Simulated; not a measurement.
Rh, as given below.

```cif
data_structure
_symmetry_space_group_name_H-M 'P6_3/mmc'
_symmetry_Int_Tables_number 194
_cell_length_a 2.7248
_cell_length_b 2.7248
_cell_length_c 4.3850
_cell_angle_alpha 90.000
_cell_angle_beta 90.000
_cell_angle_gamma 120.000
_cell_volume 28.19
loop_
_atom_site_label
_atom_site_type_symbol
_atom_site_symmetry_multiplicity
_atom_site_Wyckoff_symbol
_atom_site_fract_x
_atom_site_fract_y
_atom_site_fract_z
_atom_site_occupancy
Rh1 Rh 2 d 0.33333 0.66667 0.75000 1
```

It is based on coordinates from a relaxation with DFT PBE, scalar-relativistic, plane waves, PAW; the starting structure was generated, so it need not be a known form of this composition.

Predict the first 3 clear peaks of the neutron G(r) with σ = 0.10 Å, and name the atom pairs.

1. 2.71 Å: Rh–Rh at 2.70–2.72 Å
2. 3.83 Å: Rh–Rh at 3.83 Å
3. 4.70 Å: Rh–Rh at 4.70–4.72 Å

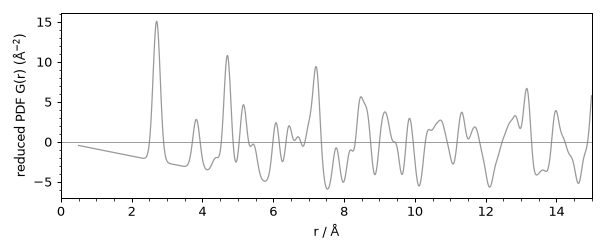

Computed neutron G(r), with each pair weighted by the product of the tabulated coherent neutron scattering lengths (natural isotope mix where the element has one) and a uniform peak width σ = 0.10 Å, damped by exp(−(Q_damp r)²/2) with Q_damp = 0.040 Å⁻¹. No termination ripples are included.

Run time: a run of the PBE cell relaxation behind this (2 atoms in its input) took 35 s on one thread of Arm Neoverse V2. Launch command: `dft run input.yaml --threads 1 --pin off --max-ram 2560MiB --backend cpu --events-out ev --progress --plain --runs-dir out`. The host was shared with other jobs. The program was a development build.
